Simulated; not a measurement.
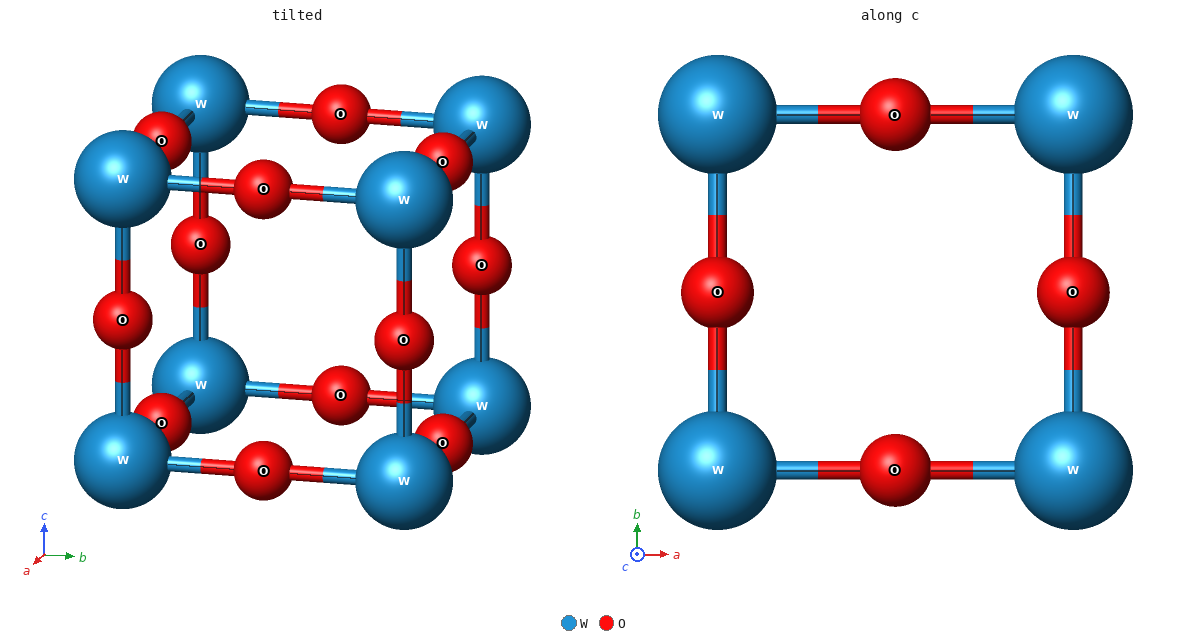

Ball-and-stick representation of a periodic structure, projected slightly off an axis and along the c axis. The edges of the conventional unit cell are marked.

WO$_{3}$, ReO₃ type, space group Pm-3m (No. 221), a = 3.826 Å, b = 3.826 Å, c = 3.826 Å, α = 90.00°, β = 90.00°, γ = 90.00°. The structure comes from a structure type filled with these elements by a generator (whether the compound takes this form wasn't checked). Earlier steps of the study, as a rule a relaxation of our own, may have changed the cell and positions, so they can lie some per cent off the listed ones. It was run through an electronic-structure code as a DFT input.

This one geometry was computed with an electronic-structure code (DFT, plane waves, PAW) at six levels of theory: LDA, PBE with spin-orbit coupling, PBE, PBEsol, HSE06 and r2SCAN.

> Which level gives the highest pressure at this volume, and what does that say about its equilibrium volume?

Highest: PBE with spin-orbit coupling (-0.3 GPa) and PBE (0.0 GPa), which points to the largest equilibrium volume. Lowest, with the smallest volume: LDA (-9.4 GPa). Levels within 0.5 GPa of each other can't be told apart.

> How does the band gap change with the level of theory?

PBE with spin-orbit coupling: a gap of 0.44 eV on the k-mesh; LDA: a gap of 0.51 eV on the k-mesh; PBEsol: a gap of 0.55 eV on the k-mesh; PBE: a gap of 0.63 eV, indirect; r2SCAN: a gap of 0.90 eV on the k-mesh; HSE06: a gap of 1.63 eV on the k-mesh.

> Collect the results in a table.

| level | cutoff (eV) | k-mesh of the run's cell | gap (eV) | pressure (GPa) |
| --- | --- | --- | --- | --- |
| LDA | 420 | 8×8×8 | 0.51 | -9.4 |
| PBE with spin-orbit coupling | 420 | 8×8×8 | 0.44 | -0.3 |
| PBE | 420 | 8×8×8 | 0.63 | 0.0 |
| PBEsol | 420 | 8×8×8 | 0.55 | -5.0 |
| HSE06 | 420 | 4×4×4 | 1.63 | -8.6 |
| r2SCAN | 500 | 8×8×8 | 0.90 | -5.7 |

Gaps are taken on the k-mesh, the band path or extra points of each run.

Wall times with 4 atoms in the input: LDA single point, 1.4 s; PBEsol single point, 1.4 s; r2SCAN single point, 3.2 s; HSE06 single point, 9.2 s; PBE single point with spin-orbit coupling, 11 s; PBE single point, 21 s. They ran on 2 threads of Arm Neoverse V2. Launch command: `dft run input.yaml --threads 2 --pin off --max-ram 2662MiB --backend cpu --events-out ev --progress --plain --runs-dir out`. The times give a sense of scale, and aren't a controlled comparison. The hosts were shared, and the program was a development build.
